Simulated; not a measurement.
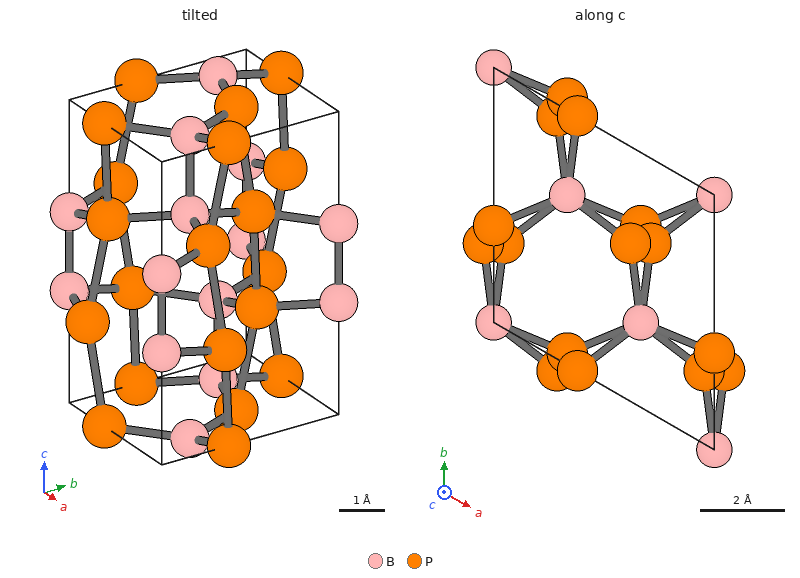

Structure drawing (ball-and-stick), viewed slightly off an axis and along the c axis. Thin lines show the conventional unit cell, with boundary atoms drawn in all their periodic places. Cell: a = 6.14 Å, b = 6.14 Å, c = 7.00 Å, α = 90.00°, β = 90.00°, γ = 120.00°.

Origin of the cell: a structure type filled with these elements by a generator (whether the compound takes this form wasn't checked). Earlier steps of the study, as a rule a relaxation of our own, may have changed the cell and positions, so they can lie some per cent off the listed ones. It was run through an electronic-structure code as a DFT input.

> What is this?

The solid is B2P3. Symmetry: R32 (No. 155), rhombohedral (trigonal R) lattice. Content of the cell: 6 B, 9 P (Z = 3). The neighbours of B are three P and one B in a distorted tetrahedral arrangement (about 1.9 Å to P, 1.8 Å to B). The neighbours of P are two B and two P (about 1.9 Å to B, 2.4 Å to P). The bonds build a three-dimensional framework.

Calculation details: DFT PBE, scalar-relativistic, plane waves, PAW; a basis cut at 420 eV, k-points about 0.12 Å⁻¹ apart, Gaussian smearing of 0.1 eV, no spin polarisation.

> What is the band gap, if any?

No gap: in this calculation bands cross the Fermi level.

> State the Bader charges by element.

B +0.38 e; P -0.25 e.

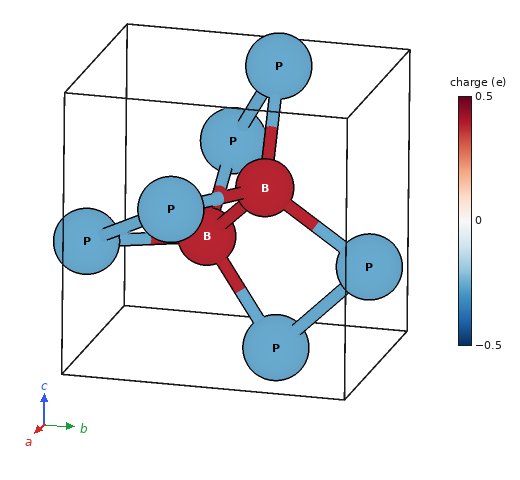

The atoms coloured by those charges. The run's cell of 5 atoms is drawn, so axes and origin can differ from the first picture.

> Is the structure relaxed at this level of theory?

Yes. All forces vanish to within 0.01 eV/Å. The pressure is 0.0 GPa, close to zero.

Cost: the PBE single point behind this (5 atoms in its input) needed 2.6 min of wall time on one thread of Arm Neoverse V1, with a peak memory of 0.61 GiB. The command was `dft run input.yaml --threads 1 --pin off --max-ram 2560MiB --backend cpu --events-out ev --progress --plain --runs-dir out`. The host was shared, so the time is rough. The program was a development build.
